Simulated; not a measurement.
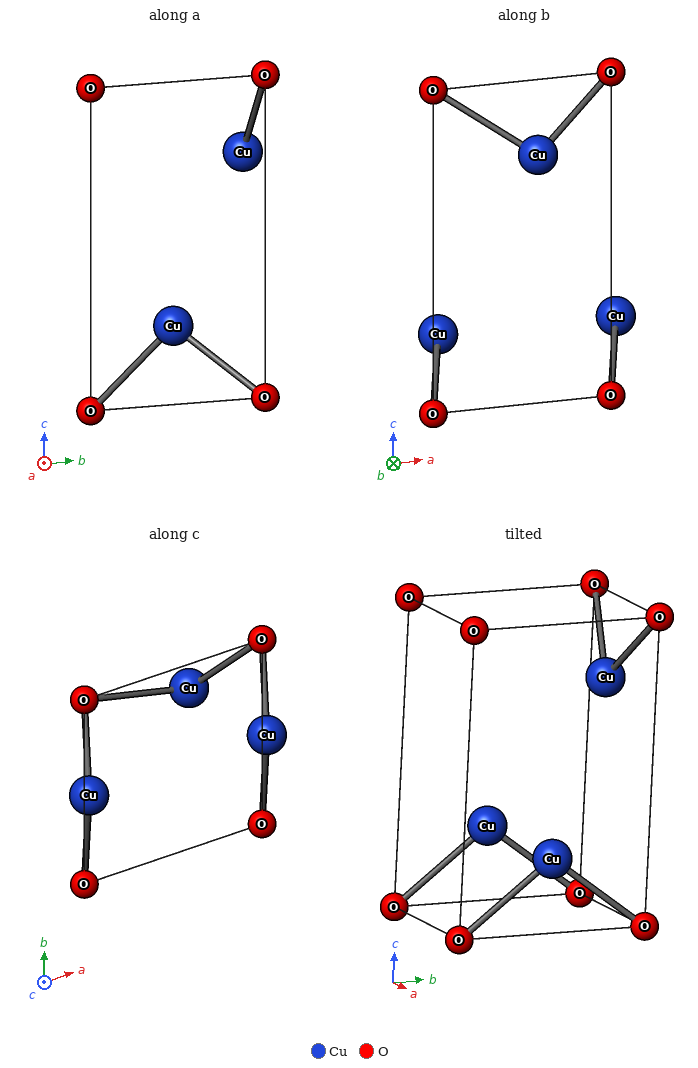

Ball-and-stick drawing of the structure, looking along the a axis, along the b axis, along the c axis and slightly off an axis. The frame is the simulation cell; atoms at its boundary are shown with their periodic copies.

Lattice parameters: a = 2.961 Å, b = 2.905 Å, c = 5.091 Å, α = 83.30°, β = 82.25°, γ = 70.59°. Put a along x and b in the xy plane.

Q: Transcribe the picture into a POSCAR file, with free fractional coordinates to two decimals.

A:
```
Cu O
1.0
     2.961    0.000    0.000
     0.965    2.740    0.000
     0.687    0.388    5.030
Cu O
2 1
Direct
  0.03 0.47 0.24
  0.59 0.87 0.77
  0.00 0.00 0.00
```

Where the cell comes from: a known structure type with an atom taken out, added or moved, with the atoms shaken. No relaxation was applied. It was the input of a calculation with the program.

Run time: the run behind this (3 atoms in its input) needed 89 s (wall time) on one thread (processor not recorded). The program was a development build.
